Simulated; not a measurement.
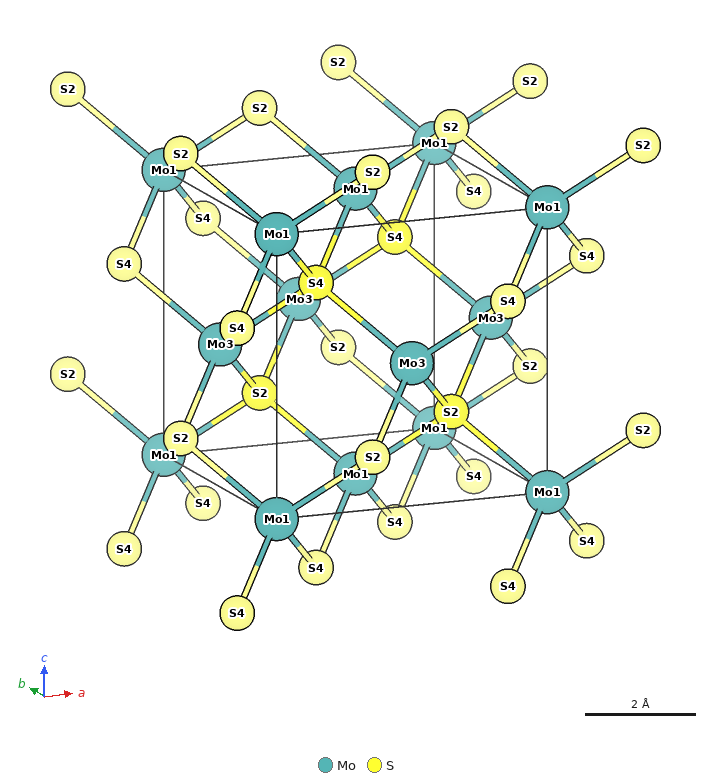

Fig. 1: The input geometry (ball-and-stick view of the cell 2 times as large as that of the calculation, set on its symmetry axes, seen slightly off an axis; neighbours outside the cell are drawn fainter; atoms are numbered from 1 in the order of the input). An atom can appear more than once, as a periodic image. Near neighbours in the periodic cell (some may lie outside the picture): Mo has 4 S at 2.32 Å; S has 4 Mo at 2.32 Å.

# Single-point calculation of MoS

The run: single-point calculation of MoS (F-43m, 4 atoms in the cell). Method and program: DFT r2SCAN, scalar-relativistic, plane waves, PAW, spin-polarised.

The structure was built on a prototype by a generator; it need not be a known phase. It belongs to a series of runs on one base structure; here: antiferromagnetic, doubled cell, propagation vector (0, 1/2, 1/2). Figures and captions count atoms from 1; the log counts them from 0 in places.

The input
```yaml
crystal:
  lattice:
    - [0.0, 2.6776536121, 2.6776536121]
    - [5.3553072242, 2.6776536121, 2.6776536121]
    - [5.3553072242, 5.3553072242, 0.0]
  atoms:
    - { symbol: Mo, position: [0.0, 0.0, 0.0], spin: 3.0 }
    - { symbol: S, position: [0.25, 0.25, 0.0] }
    - { symbol: Mo, position: [0.0, 0.0, 0.5], spin: -3.0 }
    - { symbol: S, position: [0.25, 0.25, 0.5] }
basis:
  ecutwfc: 500
  ecutrho_ratio: 4
kpoints:
  mp_grid: { grid: [12, 12, 6] }
hamiltonian:
  xc: r2scan
scf:
  occupations: { method: gaussian, width: 0.05 }
output:
  forces: true
  stress: true
  eigenvalues: true
  populations: true
magnetization:
  spin_polarized: true
```

Run as:
```bash
dft run input.yaml --threads 2 --pin off --max-ram 2662MiB --backend cpu --events-out ev --progress --plain --runs-dir out
```

Output
```
basis.fft_grid_basis auto: the FFT boxes are laid along the combinations [[1, 0, 0], [0, 1, -1], [-1, 1, 0]] of the cell's own vectors, 3.787, 3.787 and 5.355 Å long. The dense box has 30×30×40 points. Along the cell's own vectors, as sized, it would have 30×48×60, 2.40 times as many. basis.fft_grid_basis: typed keeps the cell's own vectors: state it where this run's energies or levels are differenced outside the engine with another run's, or held beside a run that keeps those vectors.
Engine: dft, aarch64-unknown-linux-gnu
Pseudopotentials: kind: paw
Pseudopotential: Mo, paw, valence charge 14, recommended cutoff 500 eV (meta_gga), Mo.paw
Pseudopotential: S, paw, valence charge 6, recommended cutoff 500 eV (meta_gga), S.paw
Functional definition: r2SCAN
  parameter k0 = 0.174
  parameter k1 = 0.065
  parameter a1 = 4.9479
  exchange = r2scan_x(k0 = k0, k1 = k1, a1 = a1)
  correlation = r2scan_c
Crystal: 4 atoms, lattice volume = 76.793 Å³
Basis set: ecut = 500 eV, 1923 PW (Γ), FFT grids on a1, a2−a3, −a1+a2, exchange–correlation on 120×120×160 points (64 copies of the dense FFT grid, shifted against one another)
Bands: 28, of which v1, the nominal top of the filled ones, is band 20 counted from 1 (19 counted from 0)
Symmetry: 8 space group operations
Space group: P-4m2 (ITA 115), of the structure as read, at distance tolerance 4.3e-5 Å
Magnetic group: BNS 115.290 (UNI 950), of the structure as read, at distance tolerance 4.3e-5 Å
k-points: 100 of 864 (time reversal used)
Non-local potential: Mo, projectors of the file, l = 0: 3, l = 1: 2, l = 2: 2, l = 3: 1
Non-local potential: S, projectors of the file, l = 0: 2, l = 1: 2, l = 2: 2
PAW form: soft (Blöchl's): semilocal exchange-correlation on the pseudo side does not see the compensation charge
PAW frozen core: Mo, regenerated for the run's functional (the file was generated under x = pbe(κ = 0.804, μ = 0.2195149727645171), c = pbe(β = 0.06672455060314922))
PAW frozen core: S, regenerated for the run's functional (the file was generated under x = pbe(κ = 0.804, μ = 0.2195149727645171), c = pbe(β = 0.06672455060314922))
PAW one-centre angular grid: Mo, 590 points (default); XC on 160 Gauss nodes
PAW one-centre angular grid: S, 302 points (default); XC on 160 Gauss nodes
Initial density: superposition of atomic densities (chi_scale 0.1, normalization cell)
Starting moments: Σ|m| = 6 μB on 2 of 4 sites
Starting magnetic order: antiferromagnet; a translation exchanges its spin sublattices: spin-degenerate at every k-point
Initial wavefunctions: pseudopotential atomic-orbital guess
Functional: x = r2scan, c = r2scan; τ floored in thin density (d = 2e-4 eV/Å³)
SCF iter   1: F=—  HF=-11747.566941 eV  |F-HF|=—  |Δ(HF+E_count)|=         —  Δρ=3.75e-2 (↑3.75e-2 ↓3.75e-2)  dr2=4.49e0  dr2_τ=9.13e-2  dr2_m=2.66e-1  M=0.000 μB ∫|m|=4.511 μB  β_m=0.30  ethr=3.10e-3  ⟨swp⟩=6.3  Hψ=12497  notcnv=0  defer=14
Mixer restart at iter 1: flushing history
preconditioner: auto → Kerker (q_TF=auto, 2.447 Å⁻¹)  [metal: Δε(μ)=0.008 eV  Ē_g=9.487 eV  σ=0.050 eV  W_gap=0.09  n_scr=20 (ndim 8)  ℏωp=20.8 eV  f_vac=0.000  D(μ)=2.85/eV (n_scr^D=20)]
spin=Collinear: Kerker preconditioning applied to the charge; magnetization (m = ρ↑ − ρ↓) channel mixes plain (no charge-response kernel on spin).
SCF iter   2: F=—  HF=-11746.997368 eV  |F-HF|=—  |Δ(HF+E_count)|=   5.70e-1  Δρ=2.68e-2 (↑2.68e-2 ↓2.68e-2)  dr2=1.99e0  dr2_τ=9.48e-3  dr2_m=1.58e-1  M=0.000 μB ∫|m|=4.386 μB  β_m=0.30  ethr=3.10e-3  ⟨swp⟩=2.8  Hψ=5186  notcnv=0  defer=182  κ⁻¹=1.0e0(r=1)
SCF iter   3: F=—  HF=-11746.685070 eV  |F-HF|=—  |Δ(HF+E_count)|=   3.12e-1  Δρ=1.10e-2 (↑1.10e-2 ↓1.10e-2)  dr2=1.09e-1  dr2_τ=3.04e-3  dr2_m=4.11e-2  M=0.000 μB ∫|m|=4.041 μB  β_m=0.30  ethr=3.10e-3  ⟨swp⟩=3.1  Hψ=5258  notcnv=0  defer=182  κ⁻¹=4.6e-2(r=2)
SCF iter   4: F=—  HF=-11746.980038 eV  |F-HF|=—  |Δ(HF+E_count)|=         —  Δρ=1.45e-2 (↑1.45e-2 ↓1.45e-2)  dr2=6.11e-2  dr2_τ=8.41e-3  dr2_m=1.22e-1  M=0.000 μB ∫|m|=3.346 μB  β_m=0.30  ethr=2.72e-4  ⟨swp⟩=2.1  Hψ=4282  notcnv=0  defer=173
Mixer restart at iter 4: flushing history
SCF iter   5: F=—  HF=-11747.016329 eV  |F-HF|=—  |Δ(HF+E_count)|=   3.63e-2  Δρ=1.18e-2 (↑1.18e-2 ↓1.18e-2)  dr2=3.98e-2  dr2_τ=9.44e-4  dr2_m=8.23e-2  M=0.000 μB ∫|m|=3.224 μB  β_m=0.30  ethr=1.53e-4  ⟨swp⟩=2.0  Hψ=3352  notcnv=0  defer=173  κ⁻¹=1.0e0(r=1)
SCF iter   6: F=—  HF=-11747.098706 eV  |F-HF|=—  |Δ(HF+E_count)|=   8.24e-2  Δρ=4.71e-3 (↑4.71e-3 ↓4.71e-3)  dr2=6.38e-3  dr2_τ=1.37e-4  dr2_m=1.38e-2  M=0.000 μB ∫|m|=2.832 μB  β_m=0.30  ethr=9.95e-5  ⟨swp⟩=2.1  Hψ=5334  notcnv=0  defer=173  κ⁻¹=6.9e-2(r=2)
SCF iter   7: F=—  HF=-11747.109257 eV  |F-HF|=—  |Δ(HF+E_count)|=   1.06e-2  Δρ=1.99e-3 (↑1.99e-3 ↓1.99e-3)  dr2=2.48e-3  dr2_τ=1.02e-4  dr2_m=1.78e-3  M=0.000 μB ∫|m|=2.576 μB  β_m=0.30  ethr=1.60e-5  ⟨swp⟩=2.0  Hψ=5885  notcnv=0  defer=174  κ⁻¹=4.0e-3(r=3)
SCF iter   8: F=—  HF=-11747.115782 eV  |F-HF|=—  |Δ(HF+E_count)|=   6.52e-3  Δρ=1.05e-3 (↑1.05e-3 ↓1.05e-3)  dr2=7.96e-4  dr2_τ=2.52e-5  dr2_m=4.77e-4  M=0.000 μB ∫|m|=2.432 μB  β_m=0.30  ethr=6.19e-6  ⟨swp⟩=2.0  Hψ=5048  notcnv=0  defer=174  κ⁻¹=6.8e-4(r=4)
SCF iter   9: F=—  HF=-11747.118027 eV  |F-HF|=—  |Δ(HF+E_count)|=   2.24e-3  Δρ=7.78e-4 (↑7.78e-4 ↓7.78e-4)  dr2=1.67e-4  dr2_τ=2.62e-5  dr2_m=3.91e-4  M=0.000 μB ∫|m|=2.419 μB  β_m=0.30  ethr=1.99e-6  ⟨swp⟩=2.0  Hψ=4478  notcnv=0  defer=174  κ⁻¹=3.7e-4(r=5)
SCF iter  10: F=—  HF=-11747.118637 eV  |F-HF|=—  |Δ(HF+E_count)|=   6.10e-4  Δρ=3.73e-4 (↑3.73e-4 ↓3.73e-4)  dr2=5.44e-5  dr2_τ=7.16e-6  dr2_m=8.50e-5  M=0.000 μB ∫|m|=2.361 μB  β_m=0.30  ethr=4.17e-7  ⟨swp⟩=2.0  Hψ=4819  notcnv=0  defer=174  κ⁻¹=1.3e-4(r=6)
SCF iter  11: F=—  HF=-11747.118737 eV  |F-HF|=—  |Δ(HF+E_count)|=   1.00e-4  Δρ=2.84e-4 (↑2.84e-4 ↓2.84e-4)  dr2=4.26e-5  dr2_τ=2.69e-6  dr2_m=4.61e-5  M=0.000 μB ∫|m|=2.345 μB  β_m=0.30  ethr=1.36e-7  ⟨swp⟩=2.0  Hψ=4411  notcnv=0  defer=174  κ⁻¹=1.2e-5(r=7)
SCF iter  12: F=—  HF=-11747.118948 eV  |F-HF|=—  |Δ(HF+E_count)|=   2.11e-4  Δρ=9.63e-5 (↑9.63e-5 ↓9.63e-5)  dr2=4.16e-6  dr2_τ=1.41e-7  dr2_m=5.24e-6  M=0.000 μB ∫|m|=2.311 μB  β_m=0.30  ethr=1.07e-7  ⟨swp⟩=3.4  Hψ=5955  notcnv=0  defer=174  κ⁻¹=9.9e-7(r=8)
SCF iter  13: F=—  HF=-11747.118957 eV  |F-HF|=—  |Δ(HF+E_count)|=   9.76e-6  Δρ=8.06e-5 (↑8.06e-5 ↓8.06e-5)  dr2=2.74e-6  dr2_τ=8.69e-8  dr2_m=3.47e-6  M=0.000 μB ∫|m|=2.309 μB  β_m=0.30  ethr=1.04e-8  ⟨swp⟩=2.0  Hψ=4802  notcnv=0  defer=174  κ⁻¹=1.3e-6(r=8)
SCF iter  14: F=—  HF=-11747.118969 eV  |F-HF|=—  |Δ(HF+E_count)|=   1.18e-5  Δρ=2.98e-5 (↑2.98e-5 ↓2.98e-5)  dr2=4.11e-7  dr2_τ=1.33e-8  dr2_m=5.19e-7  M=0.000 μB ∫|m|=2.312 μB  β_m=0.30  ethr=6.85e-9  ⟨swp⟩=2.0  Hψ=4818  notcnv=0  defer=174  κ⁻¹=5.2e-6(r=8)
SCF iter  15: F=—  HF=-11747.118971 eV  |F-HF|=—  |Δ(HF+E_count)|=   1.57e-6  Δρ=1.78e-5 (↑1.78e-5 ↓1.78e-5)  dr2=2.27e-7  dr2_τ=4.54e-9  dr2_m=1.66e-7  M=0.000 μB ∫|m|=2.313 μB  β_m=0.30  ethr=1.03e-9  ⟨swp⟩=2.0  Hψ=4812  notcnv=0  defer=174  κ⁻¹=9.7e-6(r=8)
SCF iter  16: F=—  HF=-11747.118971 eV  |F-HF|=—  |Δ(HF+E_count)|=   5.12e-7  Δρ=4.51e-6 (↑4.51e-6 ↓4.51e-6)  dr2=2.13e-8  dr2_τ=5.47e-10  dr2_m=7.23e-9  M=0.000 μB ∫|m|=2.313 μB  β_m=0.30  ethr=5.68e-10  ⟨swp⟩=2.0  Hψ=4812  notcnv=0  defer=174  κ⁻¹=2.9e-6(r=8)
SCF iter  17: F=—  HF=-11747.118971 eV  |F-HF|=—  |Δ(HF+E_count)|=   2.78e-8  Δρ=3.21e-6 (↑3.21e-6 ↓3.21e-6)  dr2=1.23e-8  dr2_τ=2.32e-10  dr2_m=3.56e-9  M=0.000 μB ∫|m|=2.313 μB  β_m=0.30  ethr=5.33e-11  ⟨swp⟩=3.0  Hψ=4907  notcnv=0  defer=174  κ⁻¹=3.3e-6(r=8)
SCF iter  18: F=-11747.118971 eV  HF=-11747.118971 eV  |F-HF|=5.80e-10  |Δ(HF+E_count)|=   2.48e-8  Δρ=1.14e-6 (↑1.14e-6 ↓1.14e-6)  dr2=2.25e-9  dr2_τ=3.66e-11  dr2_m=2.18e-10  M=0.000 μB ∫|m|=2.312 μB  ethr=3.07e-11  ⟨swp⟩=8.5  Hψ=11723  notcnv=0
SCF 1 converged in 18 iterations: F = -11747.118971 eV  dr2 = 2.25e-9
  greatest PAW one-centre occupation: 0.997 electrons in one spin orbital (limit 2), on the Mo atom at site 2 (counted from 0), in its partial waves of l = 0
Initial density: read from a saved state, or passed on in memory by an earlier SCF of this step, an earlier step, the calling program or the single point that the run made first
Starting moments: Σ|m| = 6 μB on 2 of 4 sites; this step starts from the density that it was given
Initial wavefunctions: those read from a saved state, or passed on in memory by an earlier step or the calling program
the translation (0, 0, 0.5) carries every atom to within crystal.symmetry.tolerance of an atom of its element with the starting moment reversed, but both spin channels are solved: the run starts from a saved state that isn't shown to keep it, or this solve from the single point that its walk made first
iter 1 solved again at ethr=5.62e-12 eV; its pass at ethr=2.50e-6 eV (dr2=2.25e-9 eV) is discarded
SCF iter   1: F=—  HF=-11747.118971 eV  |F-HF|=—  |Δ(HF+E_count)|=         —  Δρ=1.14e-6 (↑1.14e-6 ↓1.14e-6)  dr2=2.25e-9  dr2_τ=3.65e-11  dr2_m=2.19e-10  M=0.000 μB ∫|m|=2.312 μB  ethr=5.62e-12  ⟨swp⟩=1.0  Hψ=27332  notcnv=0
preconditioner: auto → Kerker (q_TF=auto, 2.447 Å⁻¹)  [metal: Δε(μ)=0.010 eV  Ē_g=8.767 eV  σ=0.050 eV  W_gap=0.12  n_scr=20 (ndim 8)  ℏωp=20.8 eV  f_vac=0.000  D(μ)=3.64/eV (n_scr^D=36)]
spin=Collinear: Kerker preconditioning applied to the charge; magnetization (m = ρ↑ − ρ↓) channel mixes plain (no charge-response kernel on spin).
SCF iter   2: F=—  HF=-11747.057417 eV  |F-HF|=—  |Δ(HF+E_count)|=   6.16e-2  Δρ=2.28e-3 (↑2.28e-3 ↓2.28e-3)  dr2=4.21e-3  dr2_τ=6.80e-4  dr2_m=2.95e-3  M=0.000 μB ∫|m|=0.681 μB  ethr=2.50e-6  ⟨swp⟩=1.0  Hψ=30728  notcnv=0
SCF iter   3: F=—  HF=-11747.118853 eV  |F-HF|=—  |Δ(HF+E_count)|=   6.14e-2  Δρ=1.90e-4 (↑1.89e-4 ↓1.90e-4)  dr2=1.27e-5  dr2_τ=1.63e-6  dr2_m=2.23e-5  M=0.000 μB ∫|m|=2.283 μB  ethr=2.79e-6  ⟨swp⟩=1.0  Hψ=16988  notcnv=0
an SCF towards the filling of the open d shells in which the orbitals that avoid the neighbouring atoms hold both spins ahead of the others, with the run's symmetry operations kept and the antiferromagnet's anti-translation given up, reached no lower state that the run goes on to. This is no proof of a minimum
the translation (0, 0, 0.5) carries every atom to within crystal.symmetry.tolerance of an atom of its element with the starting moment reversed, but both spin channels are solved: the run starts from a saved state that isn't shown to keep it, or this solve from the single point that its walk made first
iter 1 solved again at ethr=5.62e-12 eV; its pass at ethr=2.50e-6 eV (dr2=2.25e-9 eV) is discarded
SCF iter   1: F=—  HF=-11747.118971 eV  |F-HF|=—  |Δ(HF+E_count)|=         —  Δρ=1.14e-6 (↑1.14e-6 ↓1.14e-6)  dr2=2.25e-9  dr2_τ=3.65e-11  dr2_m=2.19e-10  M=0.000 μB ∫|m|=2.312 μB  ethr=5.62e-12  ⟨swp⟩=1.0  Hψ=27332  notcnv=0
spin=Collinear: Kerker preconditioning applied to the charge; magnetization (m = ρ↑ − ρ↓) channel mixes plain (no charge-response kernel on spin).
SCF iter   2: F=—  HF=-11747.098368 eV  |F-HF|=—  |Δ(HF+E_count)|=   2.06e-2  Δρ=4.14e-3 (↑4.14e-3 ↓2.20e-3)  dr2=7.07e-2  dr2_τ=1.15e-3  dr2_m=3.01e-3  M=0.519 μB ∫|m|=1.756 μB  ethr=2.50e-6  ⟨swp⟩=1.0  Hψ=28340  notcnv=0
SCF iter   3: F=—  HF=-11747.118879 eV  |F-HF|=—  |Δ(HF+E_count)|=   2.05e-2  Δρ=2.31e-4 (↑2.23e-4 ↓2.31e-4)  dr2=1.16e-4  dr2_τ=2.58e-6  dr2_m=2.18e-5  M=0.012 μB ∫|m|=2.299 μB  ethr=2.50e-6  ⟨swp⟩=1.0  Hψ=16968  notcnv=0
an SCF towards the filling of the open d shells in which the orbitals that avoid the neighbouring atoms hold both spins ahead of the others, with the run's symmetry operations kept and the antiferromagnet's anti-translation given up, reached no lower state that the run goes on to. This is no proof of a minimum
this state was not tested for a lower state beside it, because the mixer in use, unlike msr1, does not test its closes by its own steps (another_mixer; see scf.mixing.algorithm and scf.lower_state_search)
SCF converged after 18 iterations
Magnetization: 0.0000 μB (20.0000 up, 20.0000 down)
Absolute magnetization: 2.3117 μB (∫|ρ↑−ρ↓|, with the PAW one-centre terms)
Spin contamination: 0.9331 ħ² per cell (⟨S²⟩ above its minimum at these occupations)
Per-site moments (μB) at R_I (Å): [(0.7509903263635674, 0.9565528708781773), (-1.3320460353087104e-16, 0.9565528708781773), (-0.7509903263635674, 0.9565528708781772), (1.334302782543102e-16, 0.9565528708781772)]
Free energy (F): -11747.118971 eV
Harris-Foulkes:  -11747.118971 eV  (|F-HF|=5.80e-10)
Internal energy: -11747.114423 eV  (E = F + TS)
E sigma→0 (E₀):  -11747.116697 eV
Entropy (-TS):   -0.004549 eV (-1.137 meV/atom)
Fermi energy:    12.166231 eV
--- Per-component energies (eV) ---
  E_band       = -341.198222
  E_kinetic    = 1102.798731
  E_local      = -2724.288730  (includes V_loc(G=0)·N_el)
  E_nonlocal   = 346.059010
  E_hartree    = 947.702392
  E_xc         = -540.226354
  E_vxc        = -701.032715  (∫ρ·V_xc dr)
  E_paw        = -7656.137896  (= ΣΔE_a)
  E_vpaw       = -302.877041  (= ΣTr[D̂ρ^β])
  E_aug_tail   = 0.000004  (compensation charges beyond the density's cutoff)
  E_vtau       = 42.737393  (kinetic-family band-sum trace: ∫τ·v_τ [+ j·A + Jᵃ·Aᵃ] dr)
  E_ewald      = -3222.359639
  E_core_change = -0.661941  (= ΣΔE_core)
  E_smearing   = -0.004549  (= −TS)
  E_closure    = -0.000000  (closes the sum)
  Σ components = -11747.118971   (vs F -11747.118971, Δ=0.00e0)
--- Forces (eV/Å), atoms counted from 1 ---
  atom   1  Mo     0.00000000     0.00000000    -0.00000000
  atom   2  S     -0.00000000     0.00000000     0.00000000
  atom   3  Mo     0.00000000     0.00000000    -0.00000000
  atom   4  S      0.00000000    -0.00000000     0.00000000
  max |Σ_I F_I| component: 2.43e-17 eV/Å
--- Stress (GPa, compression-positive) ---
       -0.493503       0.000000       0.000000
        0.000000      -0.473086       0.000000
        0.000000       0.000000      -0.473086
  P = ⅓ Tr σ = -0.4799 GPa (-4.799 kbar)
--- Band table (eV; the first three rows and the last of 200) ---
  k-point 0 ↑: bands = ["-51.1720", "-50.3748", "-24.7090", "-24.7090", "-24.6330", "-23.7988", "-23.7551", "-23.7551", "-3.6936", "-2.6248", "5.0029", "6.0406", "6.0702", "6.0702", "7.4312", "7.4312", "10.2657", "10.8789", "11.0749", "12.4013", "12.9153", "12.9819", "12.9819", "13.9008", "16.6331", "16.6699", "16.6699", "19.3803"]
  k-point 1 ↑: bands = ["-51.1714", "-50.3742", "-24.7241", "-24.7080", "-24.6297", "-23.7985", "-23.7701", "-23.7544", "-3.5556", "-2.6305", "5.2463", "5.8919", "6.1549", "6.1573", "7.2190", "7.2944", "10.0997", "10.7520", "11.0977", "12.0746", "12.2694", "13.7219", "13.7911", "14.4883", "16.1269", "16.3470", "16.8161", "19.3426"]
  k-point 2 ↑: bands = ["-51.1703", "-50.3731", "-24.7535", "-24.7061", "-24.6237", "-23.8059", "-23.7920", "-23.7529", "-3.2252", "-2.6923", "5.6871", "5.7857", "6.3421", "6.3751", "6.5848", "6.9894", "10.2178", "10.5544", "11.3800", "11.6692", "12.5367", "13.8218", "14.1707", "14.7011", "15.1379", "16.6314", "16.8796", "19.0844"]
  k-point 99 ↓: bands = ["-51.1676", "-50.3702", "-24.7650", "-24.7650", "-24.6122", "-23.8136", "-23.8136", "-23.7839", "-2.6223", "-2.6223", "4.9562", "5.0669", "7.3851", "7.4212", "7.4212", "7.4576", "10.2834", "10.2834", "11.6954", "11.7208", "12.6843", "12.8525", "13.0050", "13.0050", "13.1076", "13.2101", "19.3972", "19.3972"]
--- Löwdin populations: 4 sites ---
  site symbol       q [e]    m [muB]
     0     Mo     13.8705     1.1418
     1      S      5.9310    -0.0000
     2     Mo     13.8705    -1.1418
     3      S      5.9310    -0.0000
  spilling = 0.009922 (of n_electrons = 40.000000)
```

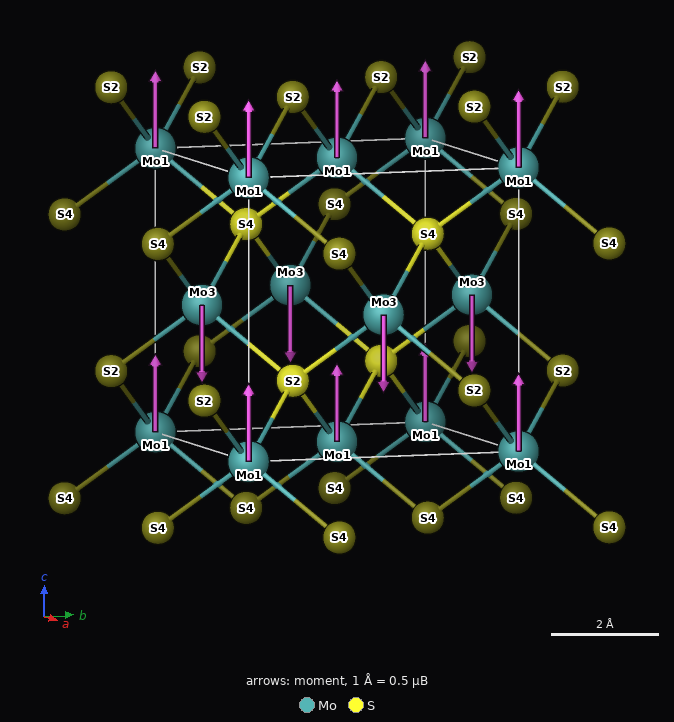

Fig. 2: Magnetic moments of the sites as pink arrows (ball-and-stick view of the cell 2 times as large as that of the calculation, set on its symmetry axes, seen slightly off an axis; neighbours outside the cell are drawn fainter; atoms are numbered from 1 in the order of the input); small moments hardly show. The run is collinear, so the axis drawn is arbitrary. Site moments: Mo1 (0.75 μB); Mo3 (−0.75 μB). They are counted near the atoms and needn't add up to the moment of the cell.

Results in brief

| quantity | value |
| --- | --- |
| outcome | converged |
| space group (tolerance 0.01 Å) | F-43m (216) |
| electrons treated | 40 |
| free energy | −11747.1190 eV |
| Fermi energy | 12.166 eV |
| gap on the k-point mesh | none (metallic) |
| net moment of the cell | 0.00 μB |
| integrated absolute moment | 2.31 μB |
| pressure | −0.48 GPa |
| largest force (length of the vector) | under 0.001 eV/Å |
| hardware | 2 threads of Arm Neoverse V2, 24 GiB of memory available, shared host |
| wall time | 2.8 min (CPU time 5.5 min) |
| peak memory | 1.6 GiB |

Notes

Warnings of the run: no lower state was ruled out.
